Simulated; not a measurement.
System: LiScS$_{2}$, space group R-3m (No. 166), 4 atoms in the primitive cell, relaxed with r2SCAN; a = 3.690 Å, c = 18.230 Å (hexagonal axes). Starting point: PBE, built-in PAW set, no spin polarisation, no spin-orbit coupling, 4×4×4 k mesh, 420 eV cutoff, fixed occupations. Many-body step: G0W0 with empty bands 116, screening cutoff 80 eV and frequency treatment contour deformation.

In PBE the smallest gap over these k points is 1.49 eV, with direct gaps of 2.40 eV at Γ, 2.53 eV at Z and 2.85 eV at F.

### What does G0W0 give?

Over the k points that were corrected, the smallest gap goes from 1.49 eV in PBE (Γ to F) to 2.87 eV in G0W0 (Γ to F), a change of +1.38 eV (+93 %). Counted from the valence top, the lowest empty level moves by +1.71 eV at Γ, +1.72 eV at Z and +1.38 eV at F; over the 9 points that were corrected the shifts run from +1.38 to +1.72 eV: a spread of 0.34 eV on a mean of 1.57 eV, so one scissor shift describes this level only roughly. The top filled level also moves against the valence top, by −0.14 eV at F. The quasiparticle weight (renormalisation factor) lies between 0.72 and 0.75 for the top filled and first empty levels.

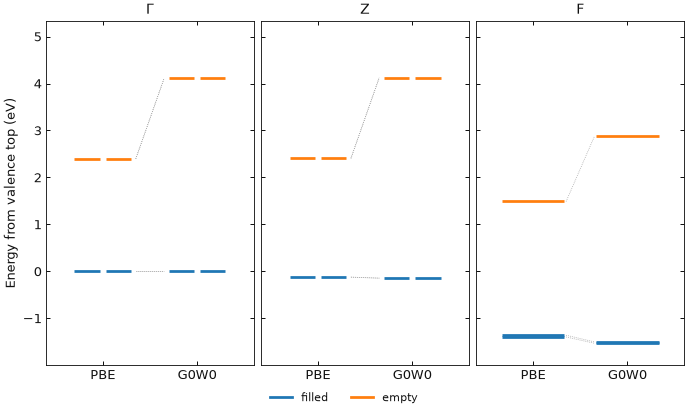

Levels at Γ, Z and F in PBE and in G0W0, each set counted from its own valence top. In reduced coordinates of the cell that was run, Z is (0.5, 0.5, 0.5) and F is (0.5, 0.5, 0).

| k point | PBE direct gap (eV) | G0W0 direct gap (eV) |
| --- | --- | --- |
| Γ | 2.40 | 4.11 |
| Z | 2.53 | 4.27 |
| F | 2.85 | 4.38 |

The k mesh is coarse (spacing up to 0.50 Å⁻¹), so the values aren't converged. The cell was built by a generator and needn't be a form met in nature. Bands, cutoffs and mesh are finite, so these values aren't at the basis limit.

Run time: the run behind this (4 atoms in its input) took 33 s of wall time on 2 threads of Arm Neoverse V2, with a peak memory of 0.4 GiB. The command was `dft run input.yaml --threads 2 --pin off --max-ram 3686MiB --backend cpu --events-out ev --progress --plain --runs-dir out`. The host was shared with other jobs. The program was a development build.
